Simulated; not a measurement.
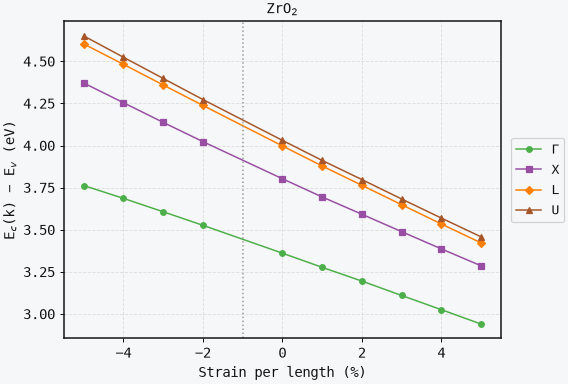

Lowest conduction level at each named k point, counted from the valence-band top at X. The names follow the standardised cell of this lattice; in reduced coordinates of the cell that was run, X is (0.5, 0, 0.5), L is (0.5, 0.5, 0.5) and U is (0.625, 0.25, 0.625). One run is left out (dotted line).

System: fluorite-type ZrO₂, space group Fm-3m, 3 atoms in the primitive cell, relaxed with r2SCAN; unstrained, cubic a = 5.089 Å. All lengths are scaled by the strain listed; symmetry fixes the atoms. Points keep the names and reduced coordinates of the unstrained primitive cell. PBE, built-in PAW set, no spin polarisation, no spin-orbit coupling, 8×8×8 k mesh, 420 eV cutoff, Fermi-Dirac smearing of 0.02 eV.

```csv
strain,Γ (eV),X (eV),L (eV),U (eV)
−5 %,3.76,4.37,4.60,4.65
−4 %,3.69,4.25,4.48,4.52
−3 %,3.61,4.14,4.36,4.40
−2 %,3.53,4.02,4.24,4.27
0 %,3.36,3.80,4.00,4.03
+1 %,3.28,3.69,3.88,3.91
+2 %,3.20,3.59,3.76,3.80
+3 %,3.11,3.49,3.65,3.68
+4 %,3.03,3.39,3.53,3.57
+5 %,2.94,3.29,3.42,3.46
```

Fill in the row for −1 %.

Answer. Fits through the other points give 3.44 eV at Γ (a straight line), 3.91 eV at X (a parabola), 4.12 eV at L (a straight line) and 4.15 eV at U (a parabola). The run itself gives 3.44, 3.91, 4.12 and 4.15 eV, within 0.01 eV of the estimates.

Which of these conduction levels is lowest, and does that change?

Answer. The lowest is the one at Γ, over the whole range, so among these points the gap stays indirect.

How fast do the levels move with strain?

Answer. Straight lines through the points have slopes of −83 at Γ, −108 at X, −118 at L and −119 at U (meV for each 1 % of strain).

LDA, GGA and most meta-GGA functionals understate gaps. The usual form of ZrO2 is monoclinic (baddeleyite).

Run times: 11 timed runs behind this (PBE single point; inputs of 3 atoms) took 0.23 to 2 s of wall time each (median 0.59 s), on 2 to 4 threads of various AMD EPYC and Intel Xeon processors (where recorded). Launch command of the longest: `dft run input.yaml --threads 2 --pin off --max-ram 2211MiB --backend cpu --events-out ev --progress --plain --runs-dir out`. Some hosts were shared, so the times are rough. The program was a development build.
